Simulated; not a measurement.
Geometry relaxation of W

System: W (Fm-3m, 1 atom in the cell).
Method: DFT, PBE, all-electron LAPW, scalar-relativistic, no spin polarisation.

It belongs to a series of runs on one base structure; here: fcc relaxed, LAPW. Figures and captions count atoms from 1; the log counts them from 0 in places.

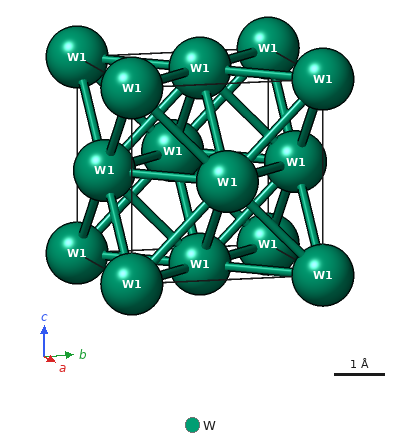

Figure 1. The input geometry (ball-and-stick view of the cell 4 times as large as that of the calculation, set on its symmetry axes, seen slightly off an axis; atoms are numbered from 1 in the order of the input).

Input
```yaml
crystal:
  lattice:
    - [0.0, 2.0185871169, 2.0185871169]
    - [2.0185871169, 0.0, 2.0185871169]
    - [2.0185871169, 2.0185871169, 0.0]
  atoms:
    - { symbol: W, position: [0.0, 0.0, 0.0] }
kpoints:
  mp_grid: { grid: [18, 18, 18] }
scf:
  occupations: { method: fermi_dirac, width: 0.05 }
hamiltonian:
  xc: pbe
  pseudopotentials: { kind: all_electron, lapw: { basis_error: 0.0005 } }
output:
  forces: true
  stress: true
  eigenvalues: true
  populations: true
relax:
  f_tol: 0.005
  max_steps: 25
  cell: {}
```

Machine: 1 thread of Arm Neoverse V1, 24 GiB of memory available, shared host.

Run as:
```bash
dft run input.yaml --threads 1 --pin off --max-ram 3072MiB --backend cpu --events-out ev --progress --plain --runs-dir out
```

What the program printed
```
The last accepted step is kept in [file] (removed where the run ends without a failure and the disk answers)
W: projections on atomic orbitals take those of the free atom 1s2 2s2 2p6 3s2 3p6 3d10 4s2 4p6 4d10 4f14 5s2 5p6 5d4 6s2, of charge +0.00 (hamiltonian.pseudopotentials.projection_atoms)
LAPW: plane waves up to 8.885 Å⁻¹, error target 5.0e-4 eV per atom; small_component_spin mean_spin; W in spheres of 1.385 Å, 44 of its electrons in bands, Dirac shells [] (how accurate: hamiltonian.pseudopotentials.lapw.basis_error, Limitations)
Engine: dft, aarch64-unknown-linux-gnu
Pseudopotentials: kind: all_electron
Pseudopotential: W, LAPW, valence charge 44, lapw/all_electron/scalar/gaussian/W, Koelling and Harmon's equation, gaussian nucleus
Functional definition: PBE
  parameter kappa = 0.804
  parameter beta = 0.06672455060314922
  exchange = pbe_x(kappa = kappa, mu = beta*pi^2/3)
  correlation = pbe_c(beta = beta)
Crystal: 1 atoms, lattice volume = 16.450 Å³
Basis set: ecut = 300.8059237061799 eV, 181 PW (Γ), exchange–correlation at level 2
Bands: 27, of which v1, the nominal top of the filled ones, is band 22 counted from 1 (21 counted from 0)
Symmetry: 48 space group operations
Space group: Fm-3m (ITA 225), of the structure as read, at distance tolerance 2.5e-5 Å
k-points: 195 of 5832
Non-local potential: W, projectors of the file, none
Initial density: superposition of atomic densities (chi_scale 0.1, normalization cell)
Initial wavefunctions: plane waves of lowest kinetic energy (no species holds an atomic orbital)
Functional: x = pbe(κ = 0.804, μ = 0.2195149727645171), c = pbe(β = 0.06672455060314922)
iter 1 solved again at ethr=2.55e-4 eV; its pass at ethr=1.00e-1 eV (dr2=1.12e-1 eV) is discarded
SCF iter   1: F=—  HF=-439201.934016 eV  |F-HF|=—  |Δ(HF+E_count)|=         —  Δρ=3.47e-2  dr2=1.12e-1  ethr=2.55e-4  ⟨swp⟩=3.0  Hψ=32271  notcnv=0
preconditioner: auto → Kerker (q_TF=auto, 3.214 Å⁻¹)  [metal: Δε(μ)=0.004 eV  Ē_g=31.178 eV  σ=0.050 eV  W_gap=0.02  n_scr=14 (ndim 8)  ℏωp=46.7 eV  f_vac=0.000  D(μ)=1.24/eV (n_scr^D=14)]
SCF iter   2: F=—  HF=-439201.759791 eV  |F-HF|=—  |Δ(HF+E_count)|=   1.74e-1  Δρ=1.79e-2  dr2=3.56e-2  ethr=2.55e-4  ⟨swp⟩=2.0  Hψ=16382  notcnv=0
SCF iter   3: F=—  HF=-439201.746995 eV  |F-HF|=—  |Δ(HF+E_count)|=   1.28e-2  Δρ=1.12e-2  dr2=1.58e-2  ethr=8.09e-5  ⟨swp⟩=2.0  Hψ=15401  notcnv=0
SCF iter   4: F=—  HF=-439201.742035 eV  |F-HF|=—  |Δ(HF+E_count)|=         —  Δρ=6.48e-3  dr2=6.00e-3  ethr=3.58e-5  ⟨swp⟩=2.0  Hψ=15455  notcnv=0
the basis was enlarged: its passes take 265.2 KiB over the memory plan, 1 of 1 planned eigensolver slots
iter 5 solved again at ethr=1.06e-6 eV; its pass at ethr=1.36e-5 eV (dr2=4.66e-4 eV) is discarded
SCF iter   5: F=—  HF=-439201.742461 eV  |F-HF|=—  |Δ(HF+E_count)|=   4.26e-4  Δρ=1.66e-3  dr2=4.65e-4  ethr=1.06e-6  ⟨swp⟩=2.0  Hψ=25713  notcnv=0
SCF iter   6: F=—  HF=-439201.742517 eV  |F-HF|=—  |Δ(HF+E_count)|=   5.69e-5  Δρ=4.26e-4  dr2=2.47e-5  ethr=1.06e-6  ⟨swp⟩=2.0  Hψ=15456  notcnv=0
SCF iter   7: F=—  HF=-439201.742517 eV  |F-HF|=—  |Δ(HF+E_count)|=   8.60e-7  Δρ=1.03e-4  dr2=1.80e-6  ethr=5.61e-8  ⟨swp⟩=2.0  Hψ=15456  notcnv=0
SCF iter   8: F=—  HF=-439201.742516 eV  |F-HF|=—  |Δ(HF+E_count)|=   3.02e-7  Δρ=2.69e-5  dr2=1.02e-7  ethr=4.10e-9  ⟨swp⟩=2.0  Hψ=15456  notcnv=0
SCF iter   9: F=-439201.742516 eV  HF=-439201.742516 eV  |F-HF|=1.16e-10  |Δ(HF+E_count)|=   1.40e-8  Δρ=5.96e-6  dr2=4.13e-9  ethr=2.32e-10  ⟨swp⟩=2.0  Hψ=15456  notcnv=0
SCF 1 converged in 9 iterations: F = -439201.742516 eV  dr2 = 4.13e-9
relax step   1: F+E_penalty+E_count = -439201.74251630 eV  Δ(F+E_penalty+E_count) = +0.000e0 eV  max|allowed force component| = 0.000e0 eV/Å  Δτ_max = 0.0000 Å  P = +0.078 GPa  Ω = 16.450 Å³  (9 SCF iters, accepted)
Crystal: 1 atoms, lattice volume = 16.469 Å³
Basis set: ecut = 300.58349995348294 eV, 181 PW (Γ), exchange–correlation at level 2
Initial density: handed on by an earlier stage of this run
Initial wavefunctions: those handed on with the density
iter 1 solved again at ethr=3.39e-11 eV; its pass at ethr=1.00e-1 eV (dr2=1.49e-8 eV) is discarded
SCF iter   1: F=—  HF=-439201.742508 eV  |F-HF|=—  |Δ(HF+E_count)|=         —  Δρ=3.44e-5  dr2=1.52e-7  ethr=3.39e-11  ⟨swp⟩=5.8  Hψ=29974  notcnv=0
preconditioner: auto → Kerker (q_TF=auto, 3.214 Å⁻¹)  [metal: Δε(μ)=0.007 eV  Ē_g=31.918 eV  σ=0.050 eV  W_gap=0.04  n_scr=14 (ndim 8)  ℏωp=46.7 eV  f_vac=0.000  D(μ)=1.32/eV (n_scr^D=14)]
SCF iter   2: F=-439201.742507 eV  HF=-439201.742507 eV  |F-HF|=4.94e-8  |Δ(HF+E_count)|=   2.91e-7  Δρ=1.62e-5  dr2=4.34e-8  ethr=3.39e-11  ⟨swp⟩=3.0  Hψ=16066  notcnv=0
SCF 2 converged in 2 iterations: F = -439201.742507 eV  dr2 = 4.34e-8
relax step   2: F+E_penalty+E_count = -439201.74250729 eV  Δ(F+E_penalty+E_count) = +9.013e-6 eV  max|allowed force component| = 0.000e0 eV/Å  Δτ_max = 0.0000 Å  P = -0.233 GPa  Ω = 16.469 Å³  (2 SCF iters, rejected (line search))
Crystal: 1 atoms, lattice volume = 16.455 Å³
Basis set: ecut = 300.7502207982308 eV, 181 PW (Γ), exchange–correlation at level 2
iter 1 solved again at ethr=6.94e-11 eV; its pass at ethr=1.00e-1 eV (dr2=3.05e-8 eV) is discarded
SCF iter   1: F=—  HF=-439201.742517 eV  |F-HF|=—  |Δ(HF+E_count)|=         —  Δρ=1.07e-5  dr2=9.48e-9  ethr=6.94e-11  ⟨swp⟩=5.5  Hψ=29048  notcnv=0
preconditioner: auto → Kerker (q_TF=auto, 3.214 Å⁻¹)  [metal: Δε(μ)=0.009 eV  Ē_g=31.924 eV  σ=0.050 eV  W_gap=0.05  n_scr=14 (ndim 8)  ℏωp=46.7 eV  f_vac=0.000  D(μ)=1.32/eV (n_scr^D=14)]
SCF iter   2: F=-439201.742517 eV  HF=-439201.742517 eV  |F-HF|=1.15e-8  |Δ(HF+E_count)|=   7.13e-8  Δρ=3.46e-6  dr2=1.27e-9  ethr=2.16e-11  ⟨swp⟩=3.0  Hψ=15973  notcnv=0
SCF 3 converged in 2 iterations: F = -439201.742517 eV  dr2 = 1.27e-9
relax step   3: F+E_penalty+E_count = -439201.74251739 eV  Δ(F+E_penalty+E_count) = -1.089e-6 eV  max|allowed force component| = 0.000e0 eV/Å  Δτ_max = 0.0000 Å  P = -0.001 GPa  Ω = 16.455 Å³  (2 SCF iters, accepted)
iter 1 solved again at ethr=3.22e-12 eV; its pass at ethr=1.00e-1 eV (dr2=1.42e-9 eV) is discarded
SCF iter   1: F=—  HF=-439201.742517 eV  |F-HF|=—  |Δ(HF+E_count)|=         —  Δρ=3.19e-6  dr2=9.13e-10  ethr=9.87e-12 (applied; sched 3.22e-12)  ⟨swp⟩=7.0  Hψ=40159  notcnv=0  reapply=132
preconditioner: auto → Kerker (q_TF=auto, 3.214 Å⁻¹)  [metal: Δε(μ)=0.009 eV  Ē_g=31.924 eV  σ=0.050 eV  W_gap=0.04  n_scr=14 (ndim 8)  ℏωp=46.7 eV  f_vac=0.000  D(μ)=1.32/eV (n_scr^D=14)]
SCF iter   2: F=-439201.742517 eV  HF=-439201.742517 eV  |F-HF|=1.40e-9  |Δ(HF+E_count)|=   3.26e-9  Δρ=2.10e-6  dr2=4.83e-10  ethr=6.93e-12 (applied; sched 2.07e-12)  ⟨swp⟩=2.0  Hψ=15456  notcnv=0
SCF 4 converged in 2 iterations: F = -439201.742517 eV  dr2 = 4.83e-10
relax step   4: F+E_penalty+E_count = -439201.74251739 eV  Δ(F+E_penalty+E_count) = -5.879e-9 eV  max|allowed force component| = 0.000e0 eV/Å  Δτ_max = 0.0000 Å  P = -0.001 GPa  Ω = 16.455 Å³  stress off target by 9.35e-4 GPa  SCF on the basis re-selected at this cell (its energy is not comparable with the rows above)  (2 SCF iters)
```

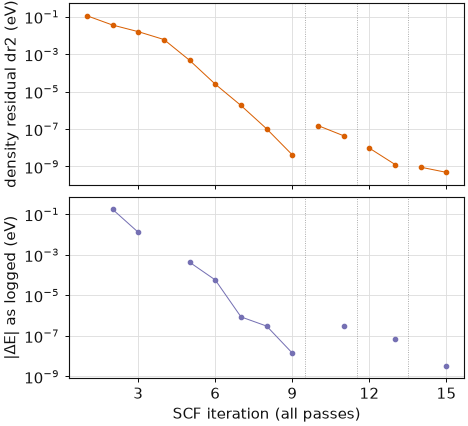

Figure 2. Convergence of the self-consistent field: density residual dr2 and size of the energy change against the SCF iteration. The dotted lines part the SCF passes of the relaxation: geometry steps, rejected trials and re-solves on a re-selected basis. The passes take 9, 2, 2 and 2 iterations.

```
basis re-selected at this cell: Δ(F+E_penalty+E_count) = -5.879e-9 eV, ΔP = +0.000 GPa vs the last step (what re-selecting the basis moved, after the strain that the cell walked since its last selection, with what the two solves' SCF thresholds leave and, on support functions, any second-order correction that the steps lacked; it is no measure of the basis error at this ecutwfc). This SCF's stress stands 9.35e-4 GPa from its target on what of the cell is left free (relax.cell.stress_tol is 5.00e-2 GPa) and its largest allowed force component is 0.00e0 eV/Å (relax.f_tol is 5.00e-3 eV/Å): within both
SCF converged after 2 iterations
Free energy (F): -439201.742517 eV
Harris-Foulkes:  -439201.742517 eV  (|F-HF|=1.40e-9)
Internal energy: -439201.731822 eV  (E = F + TS)
E sigma→0 (E₀):  -439201.737170 eV
Entropy (-TS):   -0.010695 eV (-10.695 meV/atom)
Fermi energy:    27.512059 eV
--- Per-component energies (eV) ---
  E_band       = -4399.545863
  E_kinetic    = 491883.311035
  E_xc         = -8832.903748
  E_electrostatic = -922252.139109  (all electrons and nuclei)
  E_smearing   = -0.010695  (= −TS)
  E_closure    = 0.000000  (closes the sum)
  E_atoms      = -439190.788623  (free atoms, spherical and without spin; not in F)
  Σ components = -439201.742517   (vs F -439201.742517, Δ=0.00e0)
  Basis errors (estimates in eV, not in F): energy 1.2e-4 per atom: plane waves 1.0e-4 (5.4e-5 summed), levels above the bands 1.4e-114, relativity 3.6e-8, radial functions 2.1e-5, core shells 1.7e-8; eigenvalues (radial functions only) 8.0e-7; not estimated: angular momenta, meshes, grids; target (lapw.basis_error) 5.0e-4; muffin-tin radii W 1.385 Å
--- Forces (eV/Å), atoms counted from 1 ---
  atom   1  W     -0.00000000     0.00000000     0.00000000
  max |Σ_I F_I| component: 9.20e-31 eV/Å
--- Stress (GPa, compression-positive) ---
       -0.000935      -0.000000      -0.000000
       -0.000000      -0.000935      -0.000000
       -0.000000      -0.000000      -0.000935
  P = ⅓ Tr σ = -0.0009 GPa (-0.009 kbar)
--- Band table (eV; the first three rows and the last of 195) ---
  k-point 0: bands = ["-390.0362", "-390.0362", "-390.0362", "-205.1074", "-205.1074", "-205.0839", "-205.0839", "-205.0839", "-46.0832", "-9.7598", "-9.7598", "-9.7598", "-0.2822", "-0.2822", "-0.2822", "-0.2676", "-0.2322", "-0.2322", "-0.2322", "18.5469", "26.9569", "26.9569", "26.9569", "30.0745", "30.0745", "40.2818", "45.4609"]
  k-point 1: bands = ["-390.0362", "-390.0362", "-390.0362", "-205.1074", "-205.1074", "-205.0839", "-205.0839", "-205.0839", "-46.0800", "-9.7966", "-9.7645", "-9.7645", "-0.2824", "-0.2816", "-0.2816", "-0.2667", "-0.2334", "-0.2334", "-0.2321", "18.6827", "26.8517", "27.0211", "27.0211", "30.0156", "30.0156", "40.5534", "44.8357"]
  k-point 2: bands = ["-390.0362", "-390.0362", "-390.0362", "-205.1074", "-205.1074", "-205.0839", "-205.0839", "-205.0839", "-46.0709", "-9.9015", "-9.7780", "-9.7780", "-0.2830", "-0.2798", "-0.2798", "-0.2641", "-0.2368", "-0.2368", "-0.2320", "19.0754", "26.5799", "27.1885", "27.1885", "29.8830", "29.8830", "41.2825", "43.6757"]
  k-point 194: bands = ["-390.0362", "-390.0362", "-390.0362", "-205.1074", "-205.1074", "-205.0839", "-205.0839", "-205.0839", "-45.9428", "-10.5644", "-10.4508", "-10.1882", "-0.2697", "-0.2669", "-0.2658", "-0.2651", "-0.2638", "-0.2622", "-0.2286", "23.7211", "25.0109", "26.0547", "28.9310", "33.2818", "37.6916", "37.7651", "38.5528"]
--- Relaxed structure (3 steps of the walk, 2 accepted, 1 SCFs on fresh bases) ---
  F+E_penalty+E_count = -439201.74251739 eV   max|allowed force component| = 0.000e0 eV/Å   (the final SCF, on the basis selected at the relaxed cell)
  cell:  # Å, volume = 16.4548 Å³
    - [7.643058049343385e-35, 2.0187740427252683, 2.0187740427252683]
    - [2.0187740427252683, 6.608060605161469e-35, 2.0187740427252683]
    - [2.0187740427252683, 2.0187740427252683, 1.5126885722658785e-35]
  atoms:
    - { symbol: W, position: [0.0, 0.0, 0.0] }
--- Löwdin populations: 1 site ---
  site symbol       q [e]
     0      W     73.8741
  spilling = 0.001701 (of n_electrons = 74.000000)
```

File populations.tsv
```
# site	symbol	l	j	q
# orbitals = lowdin
# n_electrons = 74.000000
# spilling = 0.001701
# projection_atom_W: 1s2 2s2 2p6 3s2 3p6 3d10 4s2 4p6 4d10 4f14 5s2 5p6 5d4 6s2
0	W	0_1S	-	2.000000
0	W	0_2S	-	1.999983
0	W	0_3S	-	1.999790
0	W	0_4S	-	1.997853
0	W	0_5S	-	1.965874
0	W	0_6S	-	0.922071
0	W	1_2P	-	6.000000
0	W	1_3P	-	5.999999
0	W	1_4P	-	5.999933
0	W	1_5P	-	5.990257
0	W	2_3D	-	10.000000
0	W	2_4D	-	9.999957
0	W	2_5D	-	4.998917
0	W	3_4F	-	13.999511
```

Trajectory as extended XYZ (Å, eV, eV/Å), 4 frames, from step=1 to step=4
```
1
Lattice="0.0000 2.0186 2.0186 2.0186 0.0000 2.0186 2.0186 2.0186 0.0000" Properties=species:S:1:pos:R:3:forces:R:3 step=1 energy=-439201.74252 pressure_GPa=0.08
W     0.0000    0.0000    0.0000    0.0000   0.0000   0.0000
1
Lattice="0.0000 2.0193 2.0193 2.0193 0.0000 2.0193 2.0193 2.0193 0.0000" Properties=species:S:1:pos:R:3:forces:R:3 step=2 energy=-439201.74251 pressure_GPa=-0.23 accepted=F
W     0.0000    0.0000    0.0000    0.0000   0.0000   0.0000
1
Lattice="0.0000 2.0188 2.0188 2.0188 0.0000 2.0188 2.0188 2.0188 0.0000" Properties=species:S:1:pos:R:3:forces:R:3 step=3 energy=-439201.74252 pressure_GPa=-0.00
W     0.0000    0.0000    0.0000    0.0000   0.0000   0.0000
1
Lattice="0.0000 2.0188 2.0188 2.0188 0.0000 2.0188 2.0188 2.0188 0.0000" Properties=species:S:1:pos:R:3:forces:R:3 step=4 energy=-439201.74252 pressure_GPa=-0.00
W     0.0000    0.0000    0.0000    0.0000   0.0000   0.0000
```

Results in brief

```json
{"quantity": "outcome", "value": "converged"}
{"quantity": "space group (tolerance 0.01 Å)", "value": "Fm-3m (225)"}
{"quantity": "electrons in bands", "value": "44"}
{"quantity": "free energy", "value": "−439201.7425 eV"}
{"quantity": "Fermi energy", "value": "27.512 eV"}
{"quantity": "pressure", "value": "0.00 GPa"}
{"quantity": "final volume", "value": "16.45 Å³"}
{"quantity": "largest force (length of the vector) at the end", "value": "under 0.001 eV/Å"}
{"quantity": "final cell", "value": "a = 2.855 Å, b = 2.855 Å, c = 2.855 Å, α = 60.00°, β = 60.00°, γ = 60.00°"}
{"quantity": "wall time", "value": "82 s"}
{"quantity": "peak memory", "value": "0.51 GiB"}
```

Spin–orbit coupling is left out, which matters for W.
